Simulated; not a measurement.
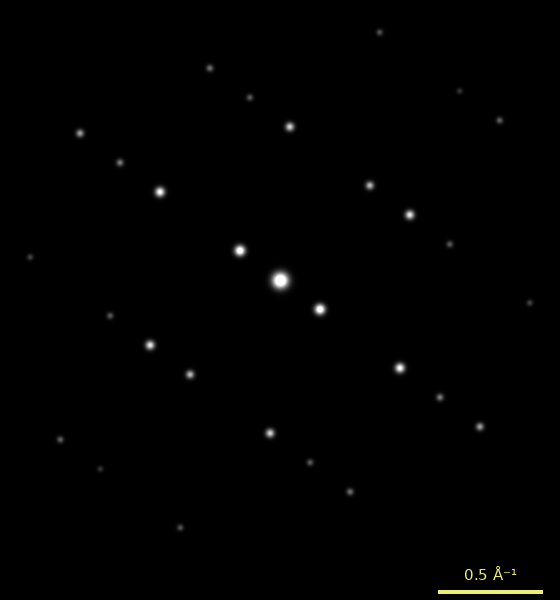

Simulated selected-area electron diffraction pattern (200 kV, kinematic approximation, thin crystal, B = 0.3 Å² for all atoms).

It belongs to B, space group R-3m (No. 166), a = 4.900 Å, c = 12.544 Å (hexagonal axes). Structure: coordinates from a relaxation at fixed volume with DFT PBE, spin-orbit coupling, plane waves, PAW.

```cif
data_structure
_symmetry_space_group_name_H-M 'R-3m:H'
_symmetry_Int_Tables_number 166
_cell_length_a 4.8996
_cell_length_b 4.8996
_cell_length_c 12.5443
_cell_angle_alpha 90.000
_cell_angle_beta 90.000
_cell_angle_gamma 120.000
_cell_volume 260.79
loop_
_atom_site_label
_atom_site_type_symbol
_atom_site_symmetry_multiplicity
_atom_site_Wyckoff_symbol
_atom_site_fract_x
_atom_site_fract_y
_atom_site_fract_z
_atom_site_occupancy
B1 B 18 h 0.78542 0.21458 0.22487 1
B2 B 18 h 0.19673 0.80327 0.02423 1
```

### Which low-index zone axis gives this pattern?

The spots form an oblique net whose two shortest vectors correspond to d = 4.18 Å and 1.59 Å, 82.7° apart. They index as 0 0 3 and 1 -3 1, so the zone axis is [310] (or an equivalent direction of <310>). The zone [101] gives nearly the same net, so geometry alone does not settle it; this pattern was computed for [310].

### Which reflections of this zone are missing, and why?

The lattice centring (R) removes all reflections that break −h + k + l = 3n; reflections such as 0 0 6, 1 -3 -2, 1 -3 10 are allowed by the space group alone, but for these atoms absent or too weak to see.

### List the strongest reflections.

Strongest reflections with d > 0.80 Å, one of each family (|F|² from tabulated Gaussian fits of the electron scattering factors, times a small damping for the curvature of the Ewald sphere):

```json
{"hkl": "0 0 3", "d (Å)": "4.181", "I (strongest = 100)": "100"}
{"hkl": "0 0 9", "d (Å)": "1.394", "I (strongest = 100)": "57"}
{"hkl": "1 -3 4", "d (Å)": "1.428", "I (strongest = 100)": "38"}
{"hkl": "1 -3 -5", "d (Å)": "1.351", "I (strongest = 100)": "27"}
{"hkl": "1 -3 1", "d (Å)": "1.591", "I (strongest = 100)": "17"}
{"hkl": "0 0 15", "d (Å)": "0.836", "I (strongest = 100)": "10"}
```

Timing: a run of the PBE fixed-volume relaxation with spin-orbit coupling behind this (12 atoms in its input) needed 33 s of wall time on 8 threads (processor not recorded). The program was a development build.
